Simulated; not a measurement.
# Two runs on In₃GaAs₄

System: In₃GaAs₄ (P-4m2, 8 atoms in the cell).
Method of the first run: DFT, PBE, plane waves, PAW, no spin polarisation.

The structure was built on a prototype by a generator; it need not be a known phase. The geometry comes from this level: r2SCAN. Text and figures count atoms from 1; the logs count them from 0 in places.

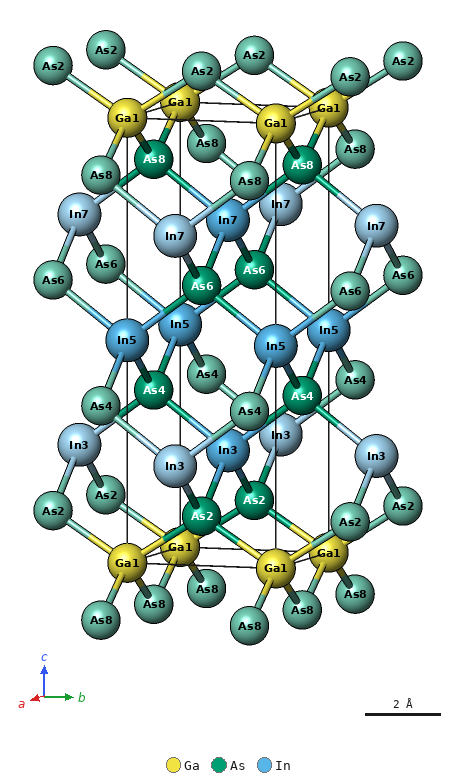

The structure as given in the input (ball-and-stick view of the cell of the calculation, seen slightly off an axis; neighbours outside the cell are drawn fainter; atoms are numbered from 1 in the order of the input). An atom can appear more than once, as a periodic image. Near neighbours in the periodic cell (some may lie outside the picture): Ga has 4 As at 2.50 Å; As has 2 Ga at 2.50 Å and 2 In at 2.63 Å; In has 4 As at 2.63 Å; As has 4 In at 2.63 Å.

**Input, the first run**
```yaml
crystal:
  lattice:
    - [4.2370617435, 0.0, 0.0]
    - [0.0, 4.2370617435, 0.0]
    - [0.0, 0.0, 12.029105952]
  atoms:
    - { symbol: Ga, position: [0.0, 0.0, 0.0] }
    - { symbol: As, position: [0.0, 0.5, 0.1110217121] }
    - { symbol: In, position: [0.5, 0.5, 0.2412264174] }
    - { symbol: As, position: [0.5, 0.0, 0.3705680706] }
    - { symbol: In, position: [0.0, 0.0, 0.5] }
    - { symbol: As, position: [0.0, 0.5, 0.6294319294] }
    - { symbol: In, position: [0.5, 0.5, 0.7587735826] }
    - { symbol: As, position: [0.5, 0.0, 0.8889782879] }
kpoints:
  mp_grid: { grid: [6, 6, 2] }
  band_path:
    path:
      - [0.0, 0.0, 0.0]
      - [0.0, 0.5, 0.0]
      - [0.5, 0.5, 0.0]
      - [0.0, 0.0, 0.5]
      - [0.0, 0.5, 0.5]
      - [0.5, 0.5, 0.5]
    npoints: 1
hamiltonian:
  xc: pbe
scf:
  occupations: { method: fermi_dirac, width: 0.02 }
  n_extra_bands: 6
output:
  forces: true
  stress: true
  eigenvalues: true
```

Command:
```bash
dft run input.yaml --threads 2 --pin off --max-ram 3686MiB --backend cpu --events-out ev --progress --plain --runs-dir out
```

Hardware: 2 threads of Arm Neoverse V1, 24 GiB of memory available, shared host.

**Output, shortened to warnings, some set-up lines, iterations and results (the first run)**
```
Basis set: ecut = 420 eV, 4225 PW (Γ), exchange–correlation on 60×60×162 points (8 copies of the dense FFT grid, shifted against one another)
Symmetry: 8 space group operations
k-points: 20 of 72
Initial density: superposition of atomic densities (neutral atoms: chi_scale 0, normalization atom), corrected by the library's trained network
[...]
SCF iter   1: F=—  HF=-40003.071778 eV  |F-HF|=—  |Δ(HF+E_count)|=         —  Δρ=2.11e-3  dr2=2.11e-2  ethr=1.77e-3  ⟨swp⟩=6.2  Hψ=4722  notcnv=0
SCF iter   2: F=—  HF=-40003.067956 eV  |F-HF|=—  |Δ(HF+E_count)|=   3.82e-3  Δρ=1.96e-3  dr2=1.73e-2  ethr=1.88e-5  ⟨swp⟩=3.0  Hψ=2391  notcnv=0  defer=33
SCF iter   3: F=—  HF=-40003.061661 eV  |F-HF|=—  |Δ(HF+E_count)|=   6.30e-3  Δρ=2.47e-4  dr2=2.54e-4  ethr=1.55e-5  ⟨swp⟩=2.8  Hψ=2041  notcnv=0  defer=33
SCF iter   4: F=—  HF=-40003.061559 eV  |F-HF|=—  |Δ(HF+E_count)|=   1.02e-4  Δρ=8.25e-5  dr2=1.65e-5  ethr=2.27e-7  ⟨swp⟩=2.0  Hψ=2328  notcnv=0  defer=33
SCF iter   5: F=—  HF=-40003.061640 eV  |F-HF|=—  |Δ(HF+E_count)|=   8.14e-5  Δρ=2.40e-5  dr2=9.79e-7  ethr=1.47e-8  ⟨swp⟩=2.0  Hψ=2330  notcnv=0  defer=33
SCF iter   6: F=—  HF=-40003.061642 eV  |F-HF|=—  |Δ(HF+E_count)|=   1.42e-6  Δρ=7.21e-6  dr2=2.02e-7  ethr=8.93e-11  ⟨swp⟩=9.3  Hψ=5693  notcnv=0
SCF iter   7: F=-40003.061642 eV  HF=-40003.061642 eV  |F-HF|=6.98e-10  |Δ(HF+E_count)|=   2.81e-8  Δρ=2.06e-6  dr2=8.91e-9  ethr=8.93e-11  ⟨swp⟩=4.0  Hψ=4393  notcnv=0
SCF 1 converged in 7 iterations: F = -40003.061642 eV  dr2 = 8.91e-9
NSCF: frozen V_eff on 6 k-points
SCF converged after 7 iterations
Free energy (F): -40003.061642 eV
Harris-Foulkes:  -40003.061642 eV  (|F-HF|=6.98e-10)
Internal energy: -40003.060763 eV  (E = F + TS)
E sigma→0 (E₀):  -40003.061203 eV
Entropy (-TS):   -0.000879 eV (-0.110 meV/atom)
Fermi energy:    7.648595 eV
--- Per-component energies (eV) ---
  E_band       = -1277.269471
  E_kinetic    = 1258.316591
  E_local      = -13985.076139  (includes V_loc(G=0)·N_el)
  E_nonlocal   = -1155.673656
  E_hartree    = 6837.139982
  E_xc         = -1031.296134
  E_vxc        = -672.290649  (∫ρ·V_xc dr)
  E_paw        = -21796.600731  (= ΣΔE_a)
  E_vpaw       = -396.819747  (= ΣTr[D̂ρ^β])
  E_aug_tail   = 0.000017  (compensation charges beyond the density's cutoff)
  E_ewald      = -10129.870692
  E_smearing   = -0.000879  (= −TS)
  E_closure    = -0.000000  (closes the sum)
  Σ components = -40003.061642   (vs F -40003.061642, Δ=0.00e0)
--- Forces (eV/Å), atoms counted from 1 ---
  atom   1  Ga     0.00000000     0.00000000     0.00000000
  atom   2  As    -0.00000000     0.00000000    -0.00534224
  atom   3  In     0.00000000     0.00000000     0.00294421
  atom   4  As     0.00000000     0.00000000     0.00256287
  atom   5  In    -0.00000000     0.00000000     0.00000000
  atom   6  As     0.00000000     0.00000000    -0.00256287
  atom   7  In    -0.00000000     0.00000000    -0.00294421
  atom   8  As    -0.00000000     0.00000000     0.00534224
  max |Σ_I F_I| component: 2.60e-18 eV/Å
--- Stress (GPa, compression-positive) ---
        2.243748       0.000000       0.000000
        0.000000       2.243748       0.000000
        0.000000       0.000000       2.225234
  P = ⅓ Tr σ = 2.2376 GPa (22.376 kbar)
```

For the second run the input was changed thus:
```diff
-  xc: pbe
+  xc: r2scan
```

Predict how the results change.

The total energies belong to different methods, so their difference says nothing on which is more stable or more accurate. A gap of 0.16 eV opens on the mesh, where the first run has none. The pressure goes from 2.24 to −0.01 GPa. The functional changes from PBE to r2SCAN. The SCF takes 8 iterations against 7. The default cutoff goes from 420 to 500 eV with the change. The plane waves at Γ go from 4225 to 5451. On the same kind of shared host the second run took about 2 times as long.

**Output, shortened to warnings, some set-up lines, iterations and results (the second run)**
```
Basis set: ecut = 500 eV, 5451 PW (Γ), exchange–correlation on 128×128×360 points (64 copies of the dense FFT grid, shifted against one another)
Symmetry: 8 space group operations
k-points: 20 of 72
Initial density: superposition of atomic densities (neutral atoms: chi_scale 0, normalization atom), corrected by the library's trained network
[...]
SCF iter   1: F=—  HF=-40087.097031 eV  |F-HF|=—  |Δ(HF+E_count)|=         —  Δρ=6.52e-3  dr2=4.50e-2  dr2_τ=2.79e-2  ethr=1.77e-3  ⟨swp⟩=6.2  Hψ=4928  notcnv=0
SCF iter   2: F=—  HF=-40087.124659 eV  |F-HF|=—  |Δ(HF+E_count)|=   2.76e-2  Δρ=2.47e-3  dr2=8.48e-3  dr2_τ=2.57e-4  ethr=4.02e-5  ⟨swp⟩=3.0  Hψ=2792  notcnv=0  defer=32
SCF iter   3: F=—  HF=-40087.125082 eV  |F-HF|=—  |Δ(HF+E_count)|=   4.23e-4  Δρ=1.29e-3  dr2=2.47e-3  dr2_τ=4.13e-5  ethr=7.57e-6  ⟨swp⟩=2.0  Hψ=2016  notcnv=0  defer=32
SCF iter   4: F=—  HF=-40087.125369 eV  |F-HF|=—  |Δ(HF+E_count)|=   2.86e-4  Δρ=2.97e-4  dr2=2.69e-4  dr2_τ=3.80e-6  ethr=2.20e-6  ⟨swp⟩=2.0  Hψ=1865  notcnv=0  defer=32
SCF iter   5: F=—  HF=-40087.125438 eV  |F-HF|=—  |Δ(HF+E_count)|=   6.90e-5  Δρ=8.83e-5  dr2=2.85e-5  dr2_τ=3.82e-7  ethr=2.40e-7  ⟨swp⟩=2.0  Hψ=1928  notcnv=0  defer=32
SCF iter   6: F=—  HF=-40087.125482 eV  |F-HF|=—  |Δ(HF+E_count)|=   4.48e-5  Δρ=4.44e-5  dr2=5.87e-6  dr2_τ=7.23e-8  ethr=2.55e-8  ⟨swp⟩=2.0  Hψ=2328  notcnv=0  defer=32
SCF iter   7: F=—  HF=-40087.125485 eV  |F-HF|=—  |Δ(HF+E_count)|=   2.60e-6  Δρ=8.98e-6  dr2=2.07e-7  dr2_τ=3.75e-9  ethr=5.24e-9  ⟨swp⟩=2.0  Hψ=1928  notcnv=0  defer=32
SCF iter   8: F=-40087.125485 eV  HF=-40087.125485 eV  |F-HF|=2.39e-8  |Δ(HF+E_count)|=   1.41e-7  Δρ=3.06e-6  dr2=3.62e-8  dr2_τ=4.78e-10  ethr=8.93e-11  ⟨swp⟩=8.9  Hψ=5163  …
SCF 1 converged in 8 iterations: F = -40087.125485 eV  dr2 = 3.62e-8
NSCF: frozen V_eff on 6 k-points
SCF converged after 8 iterations
Free energy (F): -40087.125485 eV
Harris-Foulkes:  -40087.125485 eV  (|F-HF|=2.39e-8)
Internal energy: -40087.125346 eV  (E = F + TS)
E sigma→0 (E₀):  -40087.125416 eV
Entropy (-TS):   -0.000139 eV (-0.017 meV/atom)
Fermi energy:    7.502202 eV
--- Per-component energies (eV) ---
  E_band       = -1352.808763
  E_kinetic    = 1256.331441
  E_local      = -13999.202705  (includes V_loc(G=0)·N_el)
  E_nonlocal   = -1148.730784
  E_hartree    = 6850.123640
  E_xc         = -960.413106
  E_vxc        = -714.806001  (∫ρ·V_xc dr)
  E_paw        = -21951.777035  (= ΣΔE_a)
  E_vpaw       = -489.400829  (= ΣTr[D̂ρ^β])
  E_aug_tail   = -0.000042  (compensation charges beyond the density's cutoff)
  E_vtau       = 42.760544  (kinetic-family band-sum trace: ∫τ·v_τ [+ j·A + Jᵃ·Aᵃ] dr)
  E_ewald      = -10129.870692
  E_core_change = -3.586063  (= ΣΔE_core)
  E_smearing   = -0.000139  (= −TS)
  E_closure    = 0.000000  (closes the sum)
  Σ components = -40087.125485   (vs F -40087.125485, Δ=0.00e0)
--- Forces (eV/Å), atoms counted from 1 ---
  atom   1  Ga     0.00000000     0.00000000     0.00000000
  atom   2  As    -0.00000000     0.00000000     0.00030486
  atom   3  In     0.00000000     0.00000000     0.00082131
  atom   4  As     0.00000000     0.00000000     0.00140265
  atom   5  In    -0.00000000     0.00000000     0.00000000
  atom   6  As     0.00000000     0.00000000    -0.00140265
  atom   7  In    -0.00000000     0.00000000    -0.00082131
  atom   8  As    -0.00000000     0.00000000    -0.00030486
  max |Σ_I F_I| component: 4.52e-25 eV/Å
--- Stress (GPa, compression-positive) ---
       -0.003311       0.000000       0.000000
        0.000000      -0.003311       0.000000
        0.000000       0.000000      -0.012290
  P = ⅓ Tr σ = -0.0063 GPa (-0.063 kbar)
```

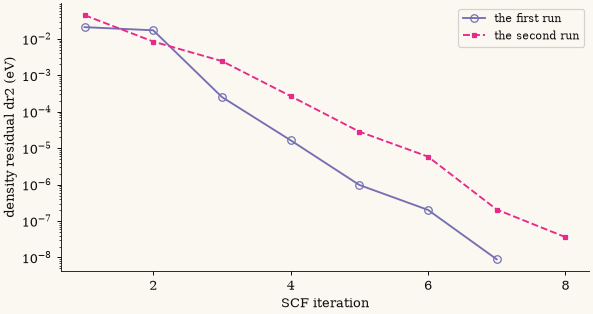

Convergence of the two runs: density residual dr2 against the SCF iteration. The first run takes 7 iterations in all, and the second run takes 8.

**The two runs side by side**

```tsv
quantity	the first run	the second run
outcome	converged	converged
free energy per atom (eV)	−5000.3827	−5010.8907
gap on the mesh (eV)	0.00	0.16
pressure (GPa)	2.24	−0.01
largest force (eV/Å)	0.005	0.001
SCF iterations	7	8
irreducible k-points	20	20
plane waves at Γ	4225	5451
wall time (shared host)	19 s	37 s
```
